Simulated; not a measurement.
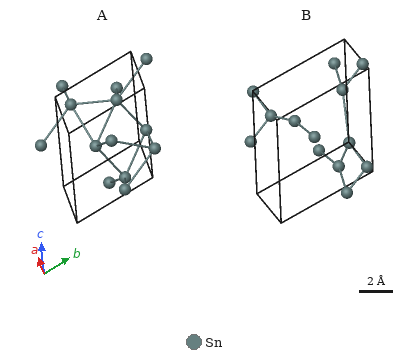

Two geometries of solid Sn (built on the random type) (coarse preliminary run), drawn at one scale. One is the start of a relaxation, the other its converged end. The picture is a ball-and-stick view of the cell of the calculation, seen from a free direction.

The calculation used DFT PBE, scalar-relativistic, plane waves, PAW. (plane-wave cutoff 420 eV; k-point mesh 4 × 4 × 4; occupations gaussian; smearing width 0.1 eV; no spin polarisation; cell and atoms relaxed; force threshold 0.04 eV/Å; at most 70 steps)

Which one is relaxed?

Answer. Structure A is the relaxed one. Case: random cell without symmetry. The atom that moves furthest relative to the cell is a Sn atom (1.49 Å along [−1 0 −2]). The drawn cell changes as follows: a 5.209 → 5.480 Å (+5.2 %), b 6.585 → 5.698 Å (−13.5 %), c 6.601 → 5.658 Å (−14.3 %), α 65.1° → 67.9°, β 81.8° → 72.8°, γ 90.6° → 71.6°; the volume changes by −24.9 %. Some distances before and after: Sn–Sn 6.204 → 3.156 Å, Sn–Sn 5.578 → 3.215 Å, Sn–Sn 4.976 → 3.278 Å, Sn–Sn 4.751 → 3.130 Å. New bonds form: Sn–Sn (4.40 → 3.26 Å), Sn–Sn (6.20 → 3.16 Å). Among the angles between lasting bonds that change: Sn–Sn–Sn 124.9° → 65.3°, Sn–Sn–Sn 127.9° → 78.2°, Sn–Sn–Sn 155.7° → 107.7°. The space group stays P1 (No. 1). After 21 accepted moves (22 points after the start) the energy has fallen by 4802 meV per atom. Largest force component: 34 eV/Å at the start, 0.028 eV/Å at the end. Pressure: 42.69 GPa at the start and −0.13 GPa at the end. At 1 point the geometry stayed and the basis and grid were re-selected for the new cell (energy shift of 0.1 meV per atom at most each time). The run took of the order of 6 core-minutes on a shared host.
